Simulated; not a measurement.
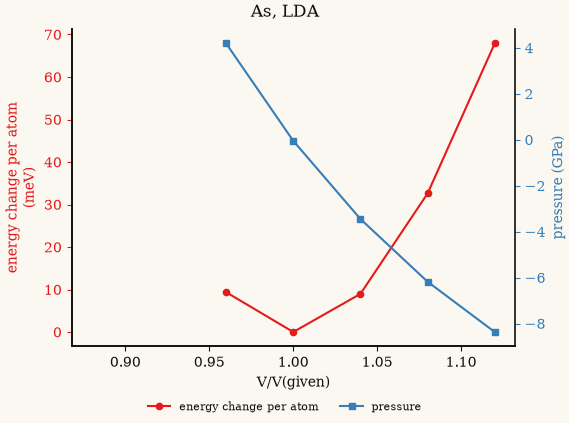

The picture above shows the energy change per atom and pressure against V/V(given) for As, space group Pm-3m (No. 221).

Cell as given: a = 2.675 Å, b = 2.675 Å, c = 2.675 Å, α = 90.00°, β = 90.00°, γ = 90.00°; 1 atom.

How it was computed, with an electronic-structure code: plane-wave DFT, scalar-relativistic PAW made under PBE with cores redone for the functional, no dispersion; the given relaxed cell is scaled uniformly, energy at zero smearing counts from the unscaled cell, pressure at the given Fermi-Dirac smearing is positive in compression. Level: LDA, no spin polarisation.

```json
{"setting": "wave cutoff", "value": "420 eV"}
{"setting": "smearing width", "value": "0.1 eV"}
{"setting": "k mesh", "value": "13×13×13"}
```

V(given) is 19.14 Å³/atom.

The points at V/V(given) 0.88 and 0.92 are left out of the plot. What values does the calculation give there?

```tsv
V/V(given)	energy change per atom (meV)	pressure (GPa)
0.88	102	15.89
0.92	42	9.45
```

Cost: 7 timed runs behind this took 0.48 to 0.84 s of wall time each (median 0.61 s), on 2 threads (processor not recorded). The program was a development build.
